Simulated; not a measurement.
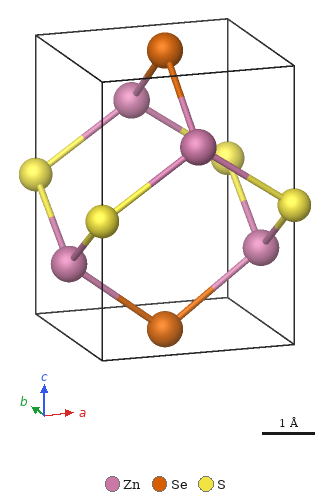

Normal modes of crystalline Zn$_{2}$SeS (a generated structure), at the zone centre. The picture is a ball-and-stick view of the cell of the calculation, seen slightly off an axis.

All numbers below come from DFT PBE, scalar-relativistic, plane waves, PAW. Settings: plane-wave cutoff 420 eV; k-point mesh 8 × 8 × 6; occupations fixed; no spin polarisation.

Frequencies are those without the non-analytic (LO–TO) term.

### List the optical modes.

The calculation's cell holds 4 atoms, so there are 9 optical modes, in 6 levels. The optical modes span 3E + A₁ + 2B₂. No level is unstable.

```json
{"level": "1", "symmetry": "E", "frequency (cm⁻¹)": "78", "activity": "infrared- and Raman-active"}
{"level": "2", "symmetry": "A₁", "frequency (cm⁻¹)": "197", "activity": "Raman-active"}
{"level": "3", "symmetry": "B₂", "frequency (cm⁻¹)": "200", "activity": "infrared- and Raman-active"}
{"level": "4", "symmetry": "E", "frequency (cm⁻¹)": "204", "activity": "infrared- and Raman-active"}
{"level": "5", "symmetry": "E", "frequency (cm⁻¹)": "264", "activity": "infrared- and Raman-active"}
{"level": "6", "symmetry": "B₂", "frequency (cm⁻¹)": "270", "activity": "infrared- and Raman-active"}
```

The modes drawn as arrows (one member of each degenerate set):

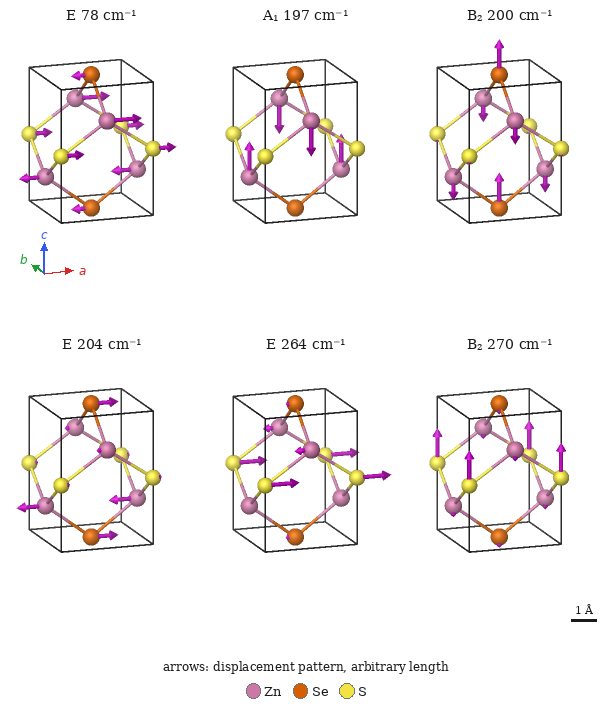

The PBE phonon run behind this took 14 min of wall time on one thread of Intel Xeon Platinum 8488C (Sapphire Rapids), with a peak memory of 2.1 GiB. Launch command: `dft run input.yaml --threads 1 --pin off --max-ram 2560MiB --backend cpu --events-out ev --progress --plain --runs-dir out`. The host was shared with other jobs. The program was a development build.
